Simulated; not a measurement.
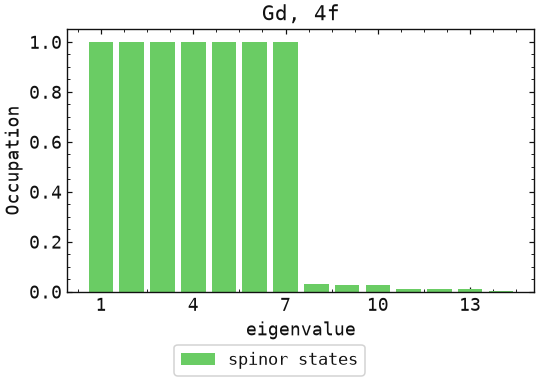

Describe the figure.

Eigenvalues of the local occupation matrix of the f shell (Löwdin-orthogonalised atomic projectors). System: GdP, space group Fm-3m, 2 atoms in the cell, rocksalt type. DFT PBE, spin-orbit coupling, plane waves, PAW, 10×10×10 k mesh, 420 eV cutoff, Gaussian smearing of 0.05 eV.

Counting eigenvalues over 0.6 as filled, Gd has 7 filled f states (f⁷); the eigenvalues sum to 7.1. The small eigenvalues come from mixing with neighbours' orbitals.

The run is magnetic, with a net spin moment of 6.9 μB a cell, so time reversal doesn't pair the spinor levels. The structure was built from a prototype or by substitution, so it need not be a known phase. Open shells can settle in several states, and this one need not be the lowest.

Time and hardware: the PBE single point with spin-orbit coupling behind this (2 atoms in its input) took 39 s on 2 threads of Intel Xeon Platinum 8488C (Sapphire Rapids), with a peak memory of 0.74 GiB. The host was shared, so the time is rough. The program was a development build.
